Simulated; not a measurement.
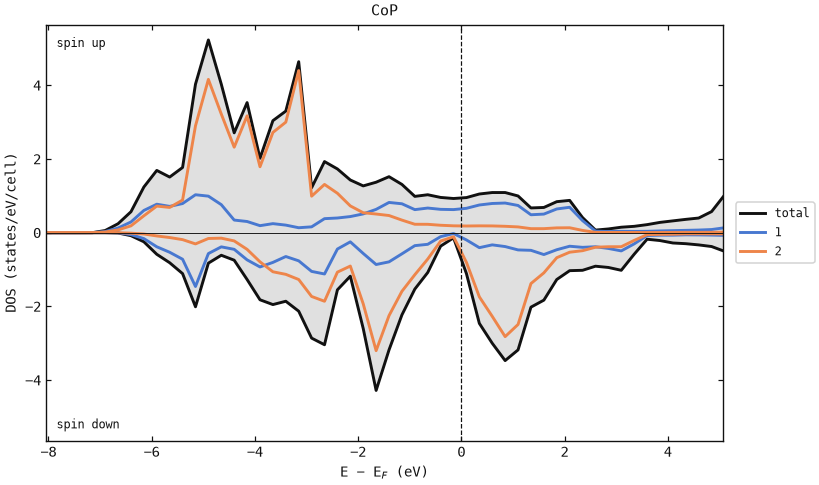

Density of states. Energies are counted from the Fermi level. The partial curves are projected on Löwdin-orthogonalised atomic shells. Spin-down states are drawn negative.

The material is CoP, space group Fm-3m (No. 225), 4 atoms in the cell; a = 6.00 Å, b = 6.00 Å, c = 6.00 Å, α = 33.56°, β = 33.56°, γ = 33.56°.

Level of theory: DFT with PBE, PAW plane waves, Ueff = 2.76 eV on Co d, spin-polarised, 6×6×6 k mesh, 420 eV cutoff.

### The numbered curves are projections. Which is which? The candidates: Co 3d, P 3p.

1 is P 3p; 2 is Co 3d.

### Metal or insulator, and how many states lie at the Fermi level?

It is a metal. The density of states at the Fermi level isn't well fixed here: it changes fast, and within 0.3 eV it runs from 1.1 to 3.2 per eV and cell.

The structure was built from a prototype or by substitution, so it need not be a known phase.

The run behind this (4 atoms in its input) took 33 s on one thread (processor not recorded). The program was a development build.
